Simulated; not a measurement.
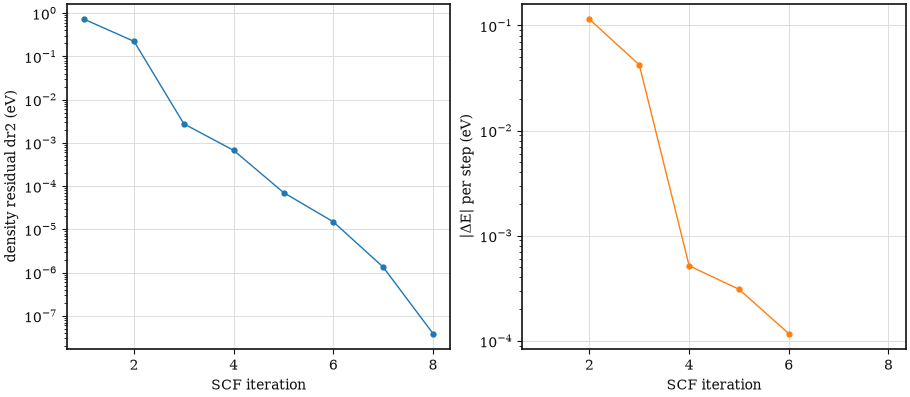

The plot shows the SCF iterations of a calculation: density residual dr2, step-to-step change of the Harris–Foulkes energy. Energy differences below 3 × 10⁻⁶ eV aren't drawn. The starting density is a sum of atomic densities corrected by a trained network.

HfSi2 (6 atoms in the cell), run with an electronic-structure code.

```
crystal:
  lattice:
    - [1.825136947, -7.1716810493, 0.0]
    - [1.825136947, 7.1716810493, 0.0]
    - [0.0, 0.0, 3.6356850702]
  atoms:
    - { symbol: Hf, position: [0.6046970432, 0.3953029568, 0.25] }
    - { symbol: Hf, position: [0.3953029568, 0.6046970432, 0.75] }
    - { symbol: Si, position: [0.9448208869, 0.0551791131, 0.25] }
    - { symbol: Si, position: [0.0551791131, 0.9448208869, 0.75] }
    - { symbol: Si, position: [0.2497892572, 0.7502107428, 0.25] }
    - { symbol: Si, position: [0.7502107428, 0.2497892572, 0.75] }
basis:
  ecutwfc: 420
kpoints:
  mp_grid: { grid: [10, 10, 10] }
hamiltonian:
  xc: pbesol
scf:
  occupations: { method: fermi_dirac, width: 2.0 }
  max_iter: 100
output:
  forces: true
  eigenvalues: true
  stress: true
```

Run as:
```bash
dft run input.yaml --threads 4 --pin off --max-ram 10240MiB --backend cpu --events-out ev --progress --plain --runs-dir out
```

### Did the calculation converge?

The run converged; it took 8 iterations. The residual falls at every step.

### What is the residual at the start and at the end?

It starts near 0.7 and ends near 4 × 10⁻⁸ eV.

### Is anything amiss with this input?

The input holds a fault (a smearing of electronvolts). The SCF closed all the same, which doesn't make the results meaningful for the real system.

Run time: the run behind this (6 atoms in its input) took 16 s of wall time on 4 threads of Intel Xeon at 2.8 GHz (Skylake/Cascade Lake), with a peak memory of 1.4 GiB. The host was shared, and the program was a development build.
